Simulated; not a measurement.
Consider MnO.

Input file:

```
crystal:
  lattice:
    - [3.0779632574, 0.0, 0.0]
    - [-1.5389816287, 2.6655943729, 0.0]
    - [0.0, 0.0, 5.2995560115]
  atoms:
    - { symbol: Mn, position: [0.0, 0.0, 0.0], spin: 4.35 }
    - { symbol: Mn, position: [0.0, 0.0, 0.5], spin: -4.35 }
    - { symbol: O, position: [0.3483393674, 0.6966787348, 0.2499993605] }
    - { symbol: O, position: [0.6666666667, 0.3333333333, 0.7500006395] }
basis:
  ecutwfc: 420
  ecutrho_ratio: 4
kpoints:
  mp_grid: { grid: [12, 12, 8] }
hamiltonian:
  xc: pbe
scf:
  occupations: { method: gaussian, width: 0.05 }
  lower_state_search: "off"
output:
  forces: true
  stress: true
  eigenvalues: true
  populations: true
  write_density: true
  write_potential: true
  elf: true
  volumetric_format: npy
magnetization:
  spin_polarized: true
checkpoint:
  read: start.run
  write: ck
  compress: false
  write_wavefunctions: false
  write_every: 100000
```

Run with:

```sh
dft run input.yaml --threads 2 --pin off --max-ram 2662MiB --backend cpu --events-out ev --progress --plain --runs-dir out
```

Below, planes, directions and counts refer to the cell of the magnetic structure (a = 5.33 Å, b = 3.08 Å, c = 5.30 Å, α = 90.00°, β = 90.00°, γ = 90.00°).

Space group Amm2 (the run itself found Cm); started from the NiAs prototype, which need not be the ambient phase; changed on purpose from its base cell (atom 3 (O) moved 0.08 A along y); spin-polarised.

Theory: DFT PBE, scalar-relativistic, plane waves, PAW.

Predict the valence pseudo-density, electron localisation function and spin density between the atoms.

Answer. Mn–O (2.28 Å): the density is about 0.33 e/Å³ at the midpoint; the ELF peaks at about 0.80 in the valence shell of O, 0.6 Å from its nucleus, and is about 0.15 at the midpoint; no shared electron pair shows on this line.
The largest spin moments sit on Mn: +3.9 μB (×2) and −3.9 μB (×2) in one cell of 8 atoms: antiferromagnetic in this solution, which needn't be the ground state, with every nearest magnetic neighbour opposed. The cell of the calculation (4 atoms) carries 0.0 μB of net spin moment.

Does the calculation make it a metal, or give it a gap?

Answer. It is gapped, with a Kohn–Sham gap of 0.84 eV on the k-point mesh, an upper bound to the gap of this method.

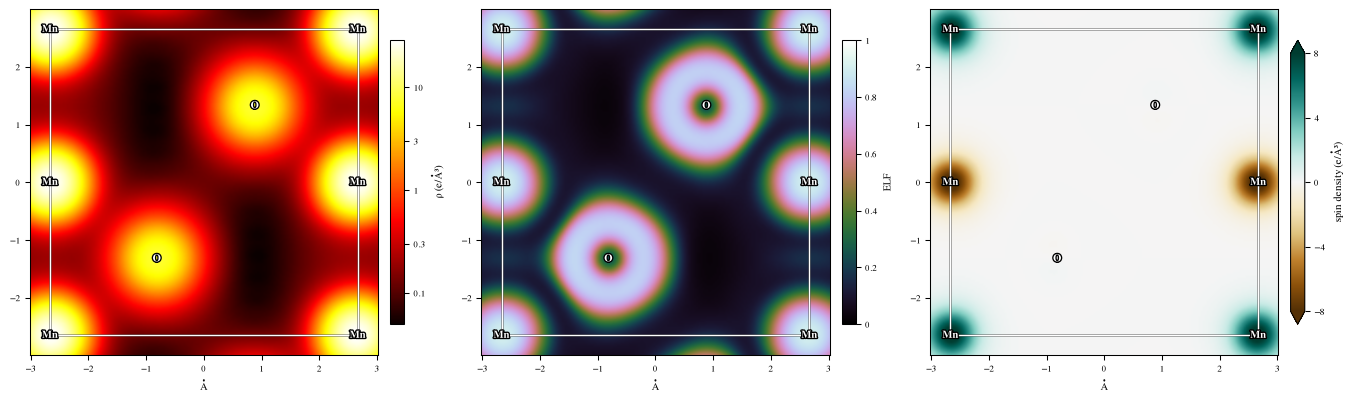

Computed valence pseudo-density, electron localisation function and spin density on the (010) plane of the cell of the magnetic structure, in this order. 

The density is the valence pseudo-density of a PAW calculation; it isn't the true density close to the nuclei.

The PBE single point behind this (4 atoms in its input) took 54 s (wall time) on 2 threads of Arm Neoverse V2, with a peak memory of 0.93 GiB. The host was shared with other jobs. The program was a development build.
